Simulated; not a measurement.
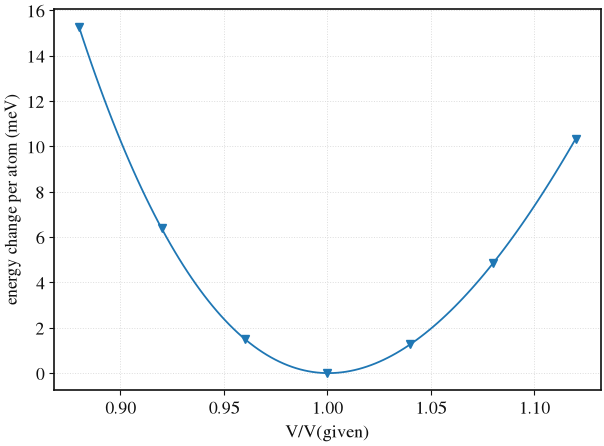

Plotted: energy change per atom against V/V(given).

Computed with an electronic-structure code: plane-wave DFT, scalar-relativistic PAW made under PBE with cores redone for the functional, no dispersion; the given relaxed cell is scaled uniformly, energy at zero smearing counts from the unscaled cell, pressure at the given Fermi-Dirac smearing is positive in compression. Level: RPBE, no spin polarisation.

**For which of these solids was it computed?**
A. C, Fd-3m (No. 227), 5.8 Å³/atom
B. Na, Fm-3m (No. 225), 39.5 Å³/atom
C. Pb, Pm-3m (No. 221), 35.8 Å³/atom

B, Na: energy change per atom from 0.00 meV to 15.28 meV, V0 39.53 Å³/atom, B0 7.01 GPa. The others give: C, energy change per atom from 0 meV to 132 meV, V0 5.777 Å³/atom, B0 418 GPa; Pb, energy change per atom from 0.00 meV to 65.27 meV, V0 35.88 Å³/atom, B0 30.8 GPa.

Timing: 21 timed runs behind this (RPBE equation of state) took 0.44 to 1.7 s of wall time each (median 0.81 s), on 2 threads of Arm Neoverse V1 (where recorded). Some hosts were shared, so the times are rough. The program was a development build.
